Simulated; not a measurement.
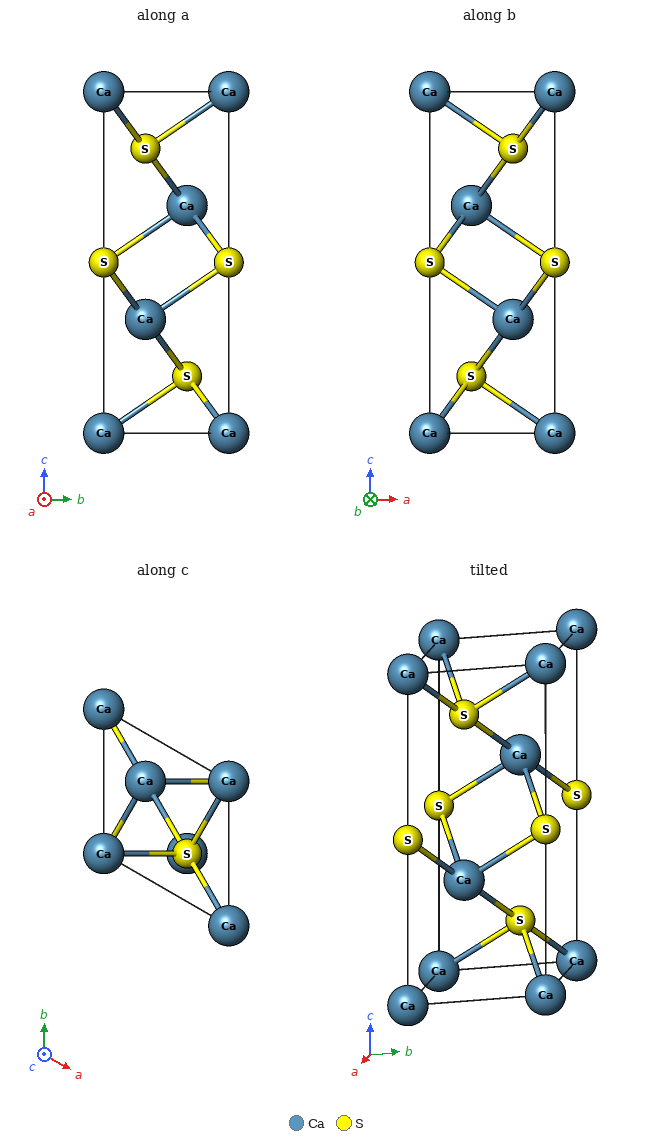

Ball-and-stick drawing of the structure, looking along the a axis, along the b axis, along the c axis and slightly off an axis. The lines enclose the conventional unit cell; boundary atoms appear with their images.

Lattice parameters: a = 4.028 Å, b = 4.028 Å, c = 9.525 Å, α = 90.00°, β = 90.00°, γ = 120.00°. Put a along x and b in the xy plane.

Q: Give the structure in the form of a POSCAR file.

A:
```
Ca S
1.0
     4.028    0.000    0.000
    -2.014    3.488    0.000
     0.000    0.000    9.525
Ca S
3 3
Direct
  0.0000 0.0000 0.0000
  0.6667 0.3333 0.3333
  0.3333 0.6667 0.6667
  0.3333 0.6667 0.1667
  0.0000 0.0000 0.5000
  0.6667 0.3333 0.8333
```

The cell started as a structure type filled with these elements by a generator (whether the compound takes this form wasn't checked). The cell was then strained or its atoms displaced on purpose. A calculation with the program used it as input.

Timing: the HSE06 single point behind this (2 atoms in its input) took 24 s (wall time) on 4 threads (processor not recorded). The program was a development build.
